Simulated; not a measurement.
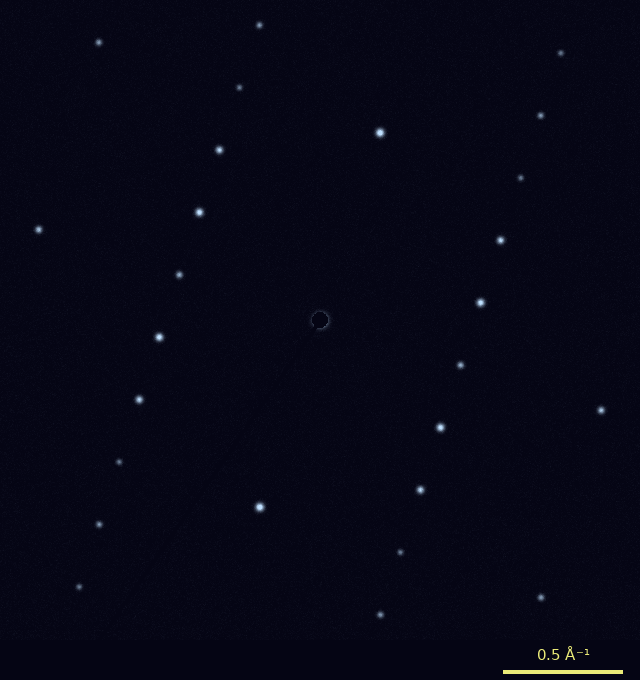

The pattern is a kinematic simulation for 120 kV electrons (no multiple scattering; isotropic B = 0.5 Å²).

> What net do the spots form, and what spacings does it show?

The spots form a rectangular net whose two shortest vectors correspond to d = 3.62 Å and 1.60 Å, 90.0° apart.

> What is the point symmetry of the pattern, intensities included?

2mm. A zero-layer kinematic pattern is always centrosymmetric (Friedel's law).

> What was simulated?

This cannot be fixed from one zone alone; the pattern is [102] of Cu, space group P6/mmm (No. 191), a = 4.176 Å, c = 2.509 Å (hexagonal axes). The net vectors are 0 -1 0 (itself too weak to see) and -2 1 1. Structure: the geometry relaxed with DFT, RPBE, plane waves (420 eV) with PAW, scalar-relativistic; the starting structure was generated, so it need not be a known form of this composition.

The RPBE relaxation behind this (3 atoms in its input) took 19 s of wall time on 2 threads of Arm Neoverse V2. The host was shared with other jobs. The program was a development build.
